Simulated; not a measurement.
# Au (Pm-3m): settings compared

The runs below take Au through relaxation of cell and atoms, single point, with HSEsol, r2SCAN0, r2SCANh.

Program: an electronic-structure code. These are calculated values, not measurements. Logs are shortened: lines on timing, memory, paths and dates and some standing lists are left out, and cuts for length are marked.

**1. The crystal as given**

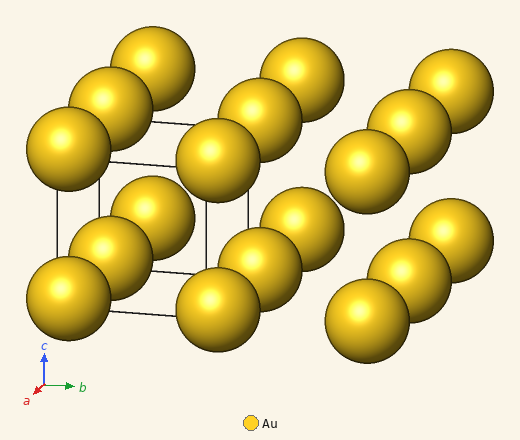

The structure, seen slightly off an axis (gold amber).

The cell was built by a generator and needn't be a form met in nature.

**2. Relaxation of cell and atoms, HSEsol**

File input:

```
crystal:
  lattice:
    - [2.74841, 0.0, 0.0]
    - [0.0, 2.74841, 0.0]
    - [0.0, 0.0, 2.74841]
  atoms:
    - { symbol: Au, position: [0.5, 0.5, 0.5] }
hamiltonian:
  xc:
    exchange: hjs_pbesol
    correlation: pbesol
    exx: { coeff: 0.25, omega: 0.207 }
  pseudopotentials: { kind: paw }
kpoints:
  mp_grid: { grid: [5, 5, 5] }
scf:
  occupations: { method: fermi_dirac, width: 0.05 }
output:
  forces: true
  stress: true
  eigenvalues: true
  write_density: true
  write_potential: true
  elf: true
  volumetric_format: npy
relax:
  f_tol: 0.01
  max_steps: 40
  cell: { stress_tol: 0.05 }
```

Potentials or basis: built-in PAW.

What it wrote:

```text
GPUs: using 1 of 1 available (devices: 1).
Engine: dft, x86_64-unknown-linux-gnu
Pseudopotentials: kind: paw
Pseudopotential: Au, paw, valence charge 19, recommended cutoff 420 eV (normal), Au.paw
Functional definition: unnamed
  parameter a_1 = 0.25
  parameter omega_1 = 0.207/angstrom
  exchange = pbe_x(mu = 0.12345679012345678) + (-a_1)*hjs_pbesol_x_sr(omega_1) + a_1*exact_x_sr(omega_1)
  correlation = pbe_c(beta = 0.046)
device memory: the entry about to start is reckoned to put 0.4 GiB on a device that reports 66.0 GiB free (of which the cap on the GPU budget leaves the run 18.0 GiB)
GPU FFT provider: cuFFT
GPU libraries: cuBLAS 13.8.2, cuFFT 12.4.0, cuSOLVER 12.3.4
Crystal: 1 atoms, lattice volume = 20.761 Å³
Basis set: ecut = 420 eV, 437 PW (Γ), exchange–correlation on 40×40×40 points (8 copies of the dense FFT grid, shifted against one another)
Bands: 14, of which v1, the nominal top of the filled ones, is band 10 counted from 1 (9 counted from 0)
Symmetry: 48 space group operations
Space group: Pm-3m (ITA 221), of the structure as read, at distance tolerance 2.7e-5 Å
k-points: 10 of 125
Non-local potential: Au, projectors of the file, l = 0: 3, l = 1: 2, l = 2: 2, l = 3: 1
PAW form: soft (Blöchl's): semilocal exchange-correlation on the pseudo side does not see the compensation charge
PAW frozen core: Au, regenerated for the run's functional, and the local potential with it (the file was generated under x = pbe(κ = 0.804, μ = 0.2195149727645171), c = pbe(β = 0.06672455060314922))
PAW one-centre angular grid: Au, 590 points (default); XC on 64 Gauss nodes
Initial density: superposition of atomic densities (neutral atoms: chi_scale 0, normalization atom), corrected by the library's trained network
Initial wavefunctions: pseudopotential atomic-orbital guess
GPU buffer pool allocated for 8000 grid points (all kernels)
GPU transforms: local potential and band sums: pruned to the plane-wave sphere, on 18×18×18
Functional: x = pbesol(κ = 0.804, μ = 0.12345679012345678), c = pbesol(β = 0.046), warm-up for x = hjs_pbesol + 0.25 (exact − hjs_pbesol) at short range (ω = 0.207 Å⁻¹), c = pbesol(β = 0.046)
SCF iter   1: F=—  HF=-13006.652005 eV  |F-HF|=—  |Δ(HF+E_count)|=         —  Δρ=6.28e-3  dr2=8.34e-3  ethr=1.77e-3  ⟨swp⟩=8.3  Hψ=621  notcnv=0
[... 243 lines left out ...]
hybrid outer 1: dexx = +3.840e-7 eV, tail = 2.10e-9 eV
GPU FFT provider: cuFFT
GPU libraries: cuBLAS 13.8.2, cuFFT 12.4.0, cuSOLVER 12.3.4
GPU buffer pool allocated for 8000 grid points (all kernels)
GPU transforms: local potential and band sums: pruned to the plane-wave sphere, on 18×18×18
Exchange kernel: α = 0.2500, screened, ω = 0.2070 Å⁻¹, Wigner–Seitz truncation, v(0) = 1017.9278 eV·Å³, q-mesh 5×5×5, nearest image of the exchange supercell L = 13.51 Å, pair-density grid 15×15×15, without the augmentation charges, whose exchange is taken in its separable form by FFT convolution over the k-point mesh (sized by the pseudopotential files, 18×18×18 at the most), smooth part of the exact exchange by density-matrix convolution in up to 753.6 MiB of GPU memory as planned if the GPU has room (build and FFT work areas not counted)
Frozen-core exchange: fock
SCF iter   1: F=—  HF=-13046.102441 eV  |F-HF|=—  |Δ(HF+E_count)|=         —  Δρ=9.64e-7  dr2=9.96e-11  ethr=5.53e-11  ⟨swp⟩=10.0  Hψ=546  notcnv=0
preconditioner: auto → none  [insulator: Δε(μ)=1.067 eV  Ē_g=16.992 eV  σ=0.050 eV  W_gap=0.77  n_scr=6 (ndim 8)  ℏωp=27.7 eV  f_vac=0.000  D(μ)=1.36/eV (n_scr^D=18)]
SCF iter   2: F=-13046.102441 eV  HF=-13046.102441 eV  |F-HF|=1.82e-12  |Δ(HF+E_count)|=  2.55e-11  Δρ=3.10e-7  dr2=7.89e-12  ethr=1.00e-12  ⟨swp⟩=3.4  Hψ=288  notcnv=0
SCF 17 converged in 2 iterations: F = -13046.102441 eV  dr2 = 7.89e-12
  Residual-converged pass: ⟨swp⟩=3.8  Hψ=350  notcnv=0  max |occ|·‖R‖ = 9.5e-9 eV (tolerance 1.0e-8 eV)  dr2=7.91e-12  dr2_onsite=2.54e-12  max |Δocc| = 2.7e-23
hybrid outer 2: dexx = +1.665e-11 eV, tail = 2.21e-11 eV, Δε = 2.39e-5 eV (about 2.70e-6 eV left of the loop's levels)
relax step   5: F+E_penalty+E_count = -13046.10244088 eV  Δ(F+E_penalty+E_count) = +7.565e-4 eV  max|allowed force component| = 0.000e0 eV/Å  Δτ_max = 0.0000 Å  P = -0.016 GPa  Ω = 19.748 Å³  stress off target by 1.61e-2 GPa  SCF on the basis re-selected at this cell (its energy is not comparable with the rows above)  (7 SCF iters)
basis re-selected at this cell: Δ(F+E_penalty+E_count) = +7.565e-4 eV, ΔP = +0.005 GPa vs the last step (what re-selecting the basis moved, of the pressure what is left beyond the Pulay correction that the steps carried, after the strain that the cell walked since its last selection, with what the two solves' SCF thresholds leave and, on support functions, any second-order correction that the steps lacked; it is no measure of the basis error at this ecutwfc). This SCF's stress stands 1.61e-2 GPa from its target on what of the cell is left free (relax.cell.stress_tol is 5.00e-2 GPa) and its largest allowed force component is 0.00e0 eV/Å (relax.f_tol is 1.00e-2 eV/Å): within both
hybrid SCF converged: 2 outer / 7 inner (+0 warm-up), last move |dexx| = 1.66e-11 eV, tail = 2.21e-11 eV
Stability not checked: this state was not tested for a lower state beside it, because the functional holds exact exchange (a hybrid, or Hartree-Fock), whose exchange loop this test does not read (fock_operator; see scf.lower_state_search)
Free energy (F): -13046.102441 eV
Frozen-core exchange: fock
Harris-Foulkes:  -13046.102441 eV  (|F-HF|=1.82e-12)
Internal energy: -13046.092106 eV  (E = F + TS)
E sigma→0 (E₀):  -13046.097274 eV
Entropy (-TS):   -0.010335 eV (-10.335 meV/atom)
Fermi energy:    16.201868 eV
--- Per-component energies (eV) ---
  E_band       = -318.096014
  E_kinetic    = 605.876086
  E_local      = -2024.268412  (includes V_loc(G=0)·N_el)
  E_nonlocal   = 79.758853
  E_hartree    = 853.956681
  E_xc         = -180.556641
  E_vxc        = -216.827903  (∫ρ·V_xc dr)
  E_exx        = -70.936029  (= α·E_x^exact, valence–valence)
  E_paw        = -9579.941731  (= ΣΔE_a)
  E_vpaw       = -328.677171  (= ΣTr[D̂ρ^β])
  E_aug_tail   = 0.001362  (compensation charges beyond the density's cutoff)
  E_ewald      = -2728.297082
  E_core_change = -1.685194  (= ΣΔE_core)
  E_smearing   = -0.010335  (= −TS)
  E_closure    = 0.000000  (closes the sum)
  Σ components = -13046.102441   (vs F -13046.102441, Δ=1.82e-12)
--- Forces (eV/Å), atoms counted from 1 ---
  atom   1  Au     0.00000000    -0.00000000     0.00000000
  max |Σ_I F_I| component: 5.17e-25 eV/Å
--- Stress (GPa, compression-positive) ---
       -0.016065      -0.000000       0.000000
       -0.000000      -0.016065      -0.000000
        0.000000      -0.000000      -0.016065
  P = ⅓ Tr σ = -0.0161 GPa (-0.161 kbar)
--- Band table (eV; the first three rows and the last of 10) ---
  k-point 0: bands = ["-93.2407", "-43.2790", "-43.2790", "-43.2790", "7.1316", "9.0565", "9.0565", "13.8354", "13.8354", "13.8354", "31.2965", "31.2965", "31.2965", "36.3854"]
  k-point 1: bands = ["-93.2366", "-43.3813", "-43.2724", "-43.2724", "8.0635", "9.2129", "10.1134", "13.2039", "13.2039", "13.8893", "26.3879", "32.8989", "32.8989", "36.2709"]
  k-point 2: bands = ["-93.2300", "-43.5455", "-43.2620", "-43.2620", "9.1352", "9.4776", "12.3183", "12.3183", "13.8561", "13.9779", "20.5223", "33.7341", "36.0775", "36.0775"]
  k-point 9: bands = ["-93.2082", "-43.5029", "-43.5010", "-43.5010", "9.9308", "10.1853", "10.1853", "14.5145", "14.5145", "21.4908", "26.6271", "26.6271", "27.4747", "32.7077"]
--- Relaxed structure (4 steps of the walk, 3 accepted, 1 SCFs on fresh bases) ---
  F+E_penalty+E_count = -13046.10244088 eV   max|allowed force component| = 0.000e0 eV/Å   (the final SCF, on the basis selected at the relaxed cell)
  cell:  # Å, volume = 19.7482 Å³
    - [2.7029761877476215, -2.0864241064195054e-34, 2.5679065925163143e-34]
    - [-2.0864241064195054e-34, 2.7029761877476215, 0.0]
    - [2.5679065925163143e-34, 0.0, 2.7029761877476215]
  atoms:
    - { symbol: Au, position: [0.5, 0.5, 0.5] }
```

Run time: 19 s. Hardware: 1 × NVIDIA H100 80GB HBM3 with 2 threads of AMD EPYC 7R13 (Zen 3), shared host; peak memory 1.5 GiB.

What came out:

```
Free energy                : -13046.1024 eV
Relaxed volume             : 19.75 Å³/atom
Relaxed cell               : a = 2.703 Å, b = 2.703 Å, c = 2.703 Å, α = 90.00°, β = 90.00°, γ = 90.00°
Space group after relaxing : Pm-3m (No. 221)
Energy gained by relaxing  : 18.4 meV/atom
Ionic steps                : 4
Pressure after relaxing    : 0.0 GPa
Band gap on the k mesh     : none (metal or under the smearing width)
```

Step by step:
```csv
step,energy change (eV),largest force (eV/Å),volume (Å³)
1,0.0000,0.0000,20.76
2,-0.0187,0.0000,19.88
3,-0.0192,0.0000,19.75
4,-0.0184,0.0000,19.75
```

Final structure:
```
Au
1.0
     2.70298    0.00000    0.00000
     0.00000    2.70298    0.00000
     0.00000    0.00000    2.70298
Au
1
Direct
  0.50000 0.50000 0.50000
```

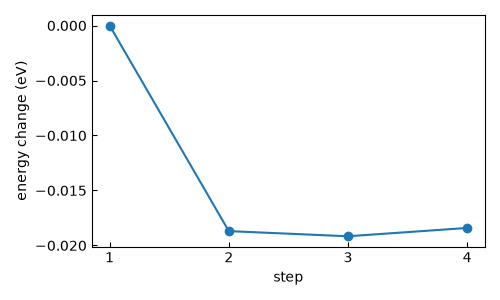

Energy along the run.

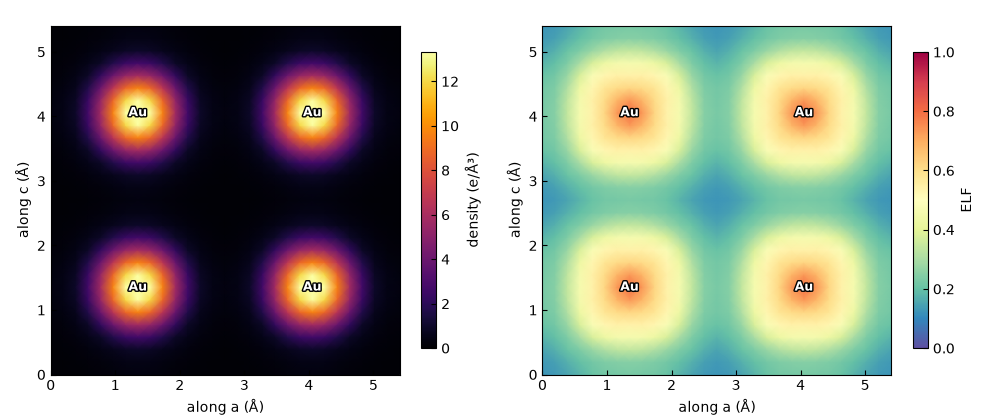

Density (left) and ELF (right) in the ac plane at y = 0.500 (fractional), which holds Au. Only atoms in the plane are labelled; the density scale stops at 13.32 e/Å³. Both are smooth pseudo-fields of the valence electrons: close to the nuclei they are not physical.

Caveat: the k mesh is coarse (spacing up to 0.46 Å⁻¹), so the values aren't converged, least of all with exact exchange; the plane-wave basis is chosen anew once the cell has moved, so the energies of steps on either side of that aren't comparable. The run has no spin-orbit coupling, so splittings on Au are missing.

**3. Single point, r2SCAN0**

File input:

```
crystal:
  lattice:
    - [2.74841, 0.0, 0.0]
    - [0.0, 2.74841, 0.0]
    - [0.0, 0.0, 2.74841]
  atoms:
    - { symbol: Au, position: [0.5, 0.5, 0.5] }
hamiltonian:
  xc: r2scan0
  pseudopotentials: { kind: paw }
kpoints:
  mp_grid: { grid: [5, 5, 5] }
scf:
  occupations: { method: fermi_dirac, width: 0.05 }
output:
  forces: true
  stress: true
  eigenvalues: true
```

Potentials or basis: built-in PAW.

What it wrote:

```text
Warning: output.stress: scf.convergence.dr2_threshold = 1e-7 eV (the SCF's general default) is looser than the 1e-10 eV advised for a printed stress (1e-10 eV for each atom of the cell: 1). What an SCF threshold leaves in a stress goes as its square root, and in the free energy as the threshold itself, and one threshold admits the most on a small cell: of the crystals measured, under no hybrid functional and no lock of the moments, on runs that ended without the residual-converged pass, on stresses that held no estimate of that error, the worst erred by over 100 MPa in a component at 1e-7 eV an atom and by under 5 at 1e-10. Set scf.convergence.dr2_threshold to 1e-10 eV or tighter. The threshold is an SCF's pass mark: one that does not reach it within its budget of iterations ends unconverged, or closes short of it on a stop that the run arms, and scf.convergence.dr2_threshold's page says what that costs each kind of run
Warning: output.stress: scf.exx.energy_threshold = 1e-6 eV is looser than the 1e-8 eV advised for a stress under a hybrid functional (1e-8 eV for each atom of the cell: 1). Every SCF of the exchange loop can meet its threshold on dr2 while the loop round them stops early: no threshold on dr2 bounds what that leaves in the stress. Set scf.exx.energy_threshold to 1e-8 eV or tighter. The threshold is the loop's pass mark: a loop that does not reach it within its budget of cycles ends unconverged, and scf.exx.energy_threshold's page has the law
GPUs: using 1 of 1 available (devices: 1).
[... 2 set-up lines as earlier in the session ...]
Pseudopotential: Au, paw, valence charge 19, recommended cutoff 500 eV (meta_gga), Au.paw
Functional definition: r2SCAN0
  parameter a = 0.25
  parameter k0 = 0.174
  parameter k1 = 0.065
  parameter a1 = 4.9479
  exchange = (1 - a)*r2scan_x(k0 = k0, k1 = k1, a1 = a1) + a*exact_x
  correlation = r2scan_c
device memory: the entry about to start is reckoned to put 0.5 GiB on a device that reports 69.2 GiB free (of which the cap on the GPU budget leaves the run 18.0 GiB)
GPU FFT provider: cuFFT
GPU libraries: cuBLAS 13.8.2, cuFFT 12.4.0, cuSOLVER 12.3.4
Crystal: 1 atoms, lattice volume = 20.761 Å³
[... 73 lines left out ...]
--- Per-component energies (eV) ---
  E_band       = -354.843230
  E_kinetic    = 605.991341
  E_local      = -2097.231917  (includes V_loc(G=0)·N_el)
  E_nonlocal   = 77.228788
  E_hartree    = 884.766095
  E_xc         = -168.416069
  E_vxc        = -233.645792  (∫ρ·V_xc dr)
  E_exx        = -78.863748  (= α·E_x^exact, valence–valence)
  E_paw        = -9698.311535  (= ΣΔE_a)
  E_vpaw       = -333.841236  (= ΣTr[D̂ρ^β])
  E_aug_tail   = 0.000799  (compensation charges beyond the density's cutoff)
  E_vtau       = 14.849826  (kinetic-family band-sum trace: ∫τ·v_τ [+ j·A + Jᵃ·Aᵃ] dr)
  E_ewald      = -2683.195756
  E_core_change = -2.031413  (= ΣΔE_core)
  E_smearing   = -0.010335  (= −TS)
  E_closure    = 0.000000  (closes the sum)
  Σ components = -13160.073749   (vs F -13160.073749, Δ=-1.82e-12)
--- Forces (eV/Å), atoms counted from 1 ---
  atom   1  Au     0.00000000     0.00000000    -0.00000000
  max |Σ_I F_I| component: 1.68e-29 eV/Å
--- Stress (GPa, compression-positive) ---
       -2.873337      -0.000000       0.000000
        0.000000      -2.873337       0.000000
        0.000000       0.000000      -2.873337
  P = ⅓ Tr σ = -2.8733 GPa (-28.733 kbar)
--- Band table (eV; the first three rows and the last of 10) ---
  k-point 0: bands = ["-96.1303", "-45.7837", "-45.7837", "-45.7837", "6.0280", "7.7102", "7.7102", "12.1529", "12.1529", "12.1529", "30.7192", "30.7192", "30.7192", "35.6512"]
  k-point 1: bands = ["-96.1268", "-45.8728", "-45.7781", "-45.7781", "6.9055", "7.8541", "8.7572", "11.5728", "11.5728", "12.2022", "25.7929", "32.2678", "32.2678", "35.8829"]
  k-point 2: bands = ["-96.1212", "-46.0152", "-45.7692", "-45.7692", "7.8550", "8.0959", "10.7518", "10.7518", "12.2837", "12.6552", "19.7220", "33.4919", "35.3932", "35.3932"]
  k-point 9: bands = ["-96.1029", "-45.9795", "-45.9780", "-45.9780", "8.5641", "8.7885", "8.7885", "12.8647", "12.8647", "20.7917", "25.8993", "25.8993", "27.1031", "31.6946"]
```

Wall time 5.1 s (1 × NVIDIA H100 80GB HBM3 with 2 threads of AMD EPYC 7R13 (Zen 3), shared host); peak memory 1.6 GiB.

Results:

```yaml
Free_energy: -13160.0737 eV
Pressure: -2.9 GPa
Band_gap_on_the_k_mesh: none (metal or under the smearing width)
```

Levels at points of the mesh, in eV from the Fermi level:
```
           k point  band 7  band 8  band 9  band 10  band 11  band 12  band 13  band 14
(0.00, 0.00, 0.00)   -7.55   -3.11   -3.11    -3.11    15.45    15.45    15.45    20.39
```

Caveat: the k mesh is coarse (spacing up to 0.46 Å⁻¹), so the values aren't converged, least of all with exact exchange; the thresholds are loose for stress. The run has no spin-orbit coupling, so splittings on Au are missing.

**4. Single point, r2SCANh**

input, as its differences from that of step 3:

```diff
@@ -8,3 +8,3 @@
 hamiltonian:
-  xc: r2scan0
+  xc: r2scanh
   pseudopotentials: { kind: paw }
```

It took 6.4 s on 1 × NVIDIA H100 80GB HBM3 with 2 threads of AMD EPYC 7R13 (Zen 3), shared host; peak memory 1.6 GiB.

The run converged. Its results:

```yaml
Free_energy: -13161.9125 eV
Pressure: -2.6 GPa
Band_gap_on_the_k_mesh: none (metal or under the smearing width)
```

Levels at points of the mesh, in eV from the Fermi level:
```
           k point  band 7  band 8  band 9  band 10  band 11  band 12  band 13  band 14
(0.00, 0.00, 0.00)   -6.55   -2.23   -2.23    -2.23    14.81    14.81    14.81    19.78
```

Caveat: the k mesh is coarse (spacing up to 0.46 Å⁻¹), so the values aren't converged, least of all with exact exchange; the thresholds are loose for stress.

**5. Overview**

```csv
task,level,cell,cutoff (eV),gap on the mesh (eV),pressure (GPa)
relaxation of cell and atoms,HSEsol,relaxed,420,none,0.0
single point,r2SCAN0,as given,500,none,-2.9
single point,r2SCANh,as given,500,none,-2.6
```

Alike in all rows: potentials or basis built-in PAW; no spin polarisation; k mesh 5 × 5 × 5; smearing fermi-dirac 0.05 eV; the mesh is coarse, so values aren't converged.

Caveats: all runs use coarse meshes; the thresholds are loose for stress (some runs); the plane-wave basis is chosen anew once the cell has moved, so the energies of steps on either side of that aren't comparable (some runs).

Absolute energies hang on the potentials; compare differences alone.
